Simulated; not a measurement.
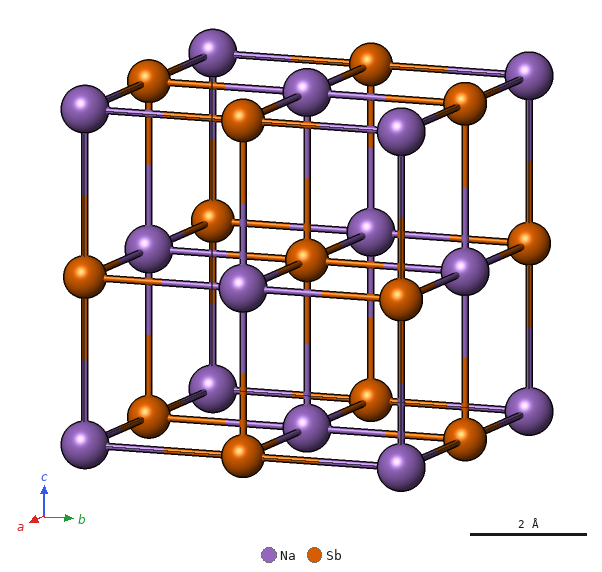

A ball-and-stick rendering, viewed slightly off an axis. The parallelepiped is the conventional unit cell. Cell: a = 5.92 Å, b = 5.92 Å, c = 5.92 Å, α = 90.00°, β = 90.00°, γ = 90.00°.

Where the cell comes from: a generated cell, made by putting these elements into a known structure type (the compound may or may not exist in this form). No relaxation was applied. It went into a calculation with the program.

**Explain the picture.**

Chemical formula NaSb. It belongs to space group Fm-3m (No. 225) and has a face-centred cubic lattice. The prototype is rock salt (NaCl type). One cell contains 4 Na, 4 Sb, 8 atoms in all. The neighbours of Na are six Sb in an octahedral arrangement at about 3.0 Å. Sb bonds to six Na in an octahedral arrangement at about 3.0 Å. The bonds build a three-dimensional framework.

Level of theory and settings: DFT, PAW plane waves, r2SCAN, spin-orbit, a cutoff energy of 500 eV, k-points about 0.18 Å⁻¹ apart, Fermi-Dirac smearing of 0.1 eV, no moments seeded, so the run stays non-magnetic, spinor wavefunctions.

**Is it conducting or gapped at this level?**

No gap: in this calculation bands cross the Fermi level.

**List the Bader charges.**

Na +0.77 e; Sb -0.77 e.

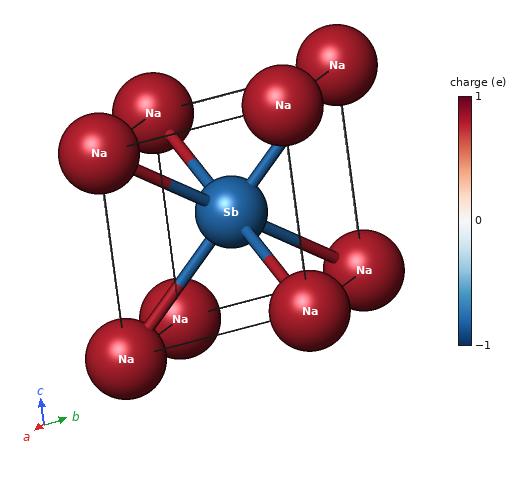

The atoms coloured by those charges. The run's cell of 2 atoms is drawn, so axes and origin can differ from the first picture.

**Does the calculation find this structure at rest?**

No. All forces vanish to within 0.01 eV/Å. The pressure is 5.1 GPa, so the cell would expand.

Timing: the run behind this (2 atoms in its input) needed 63 s (wall time) on 2 threads of Arm Neoverse N1, with a peak memory of 0.65 GiB. The command was `dft run input.yaml --threads 2 --pin off --max-ram 5120MiB --backend cpu --events-out ev --progress --plain --runs-dir out`. The host was shared, so the time is rough. The program was a development build.
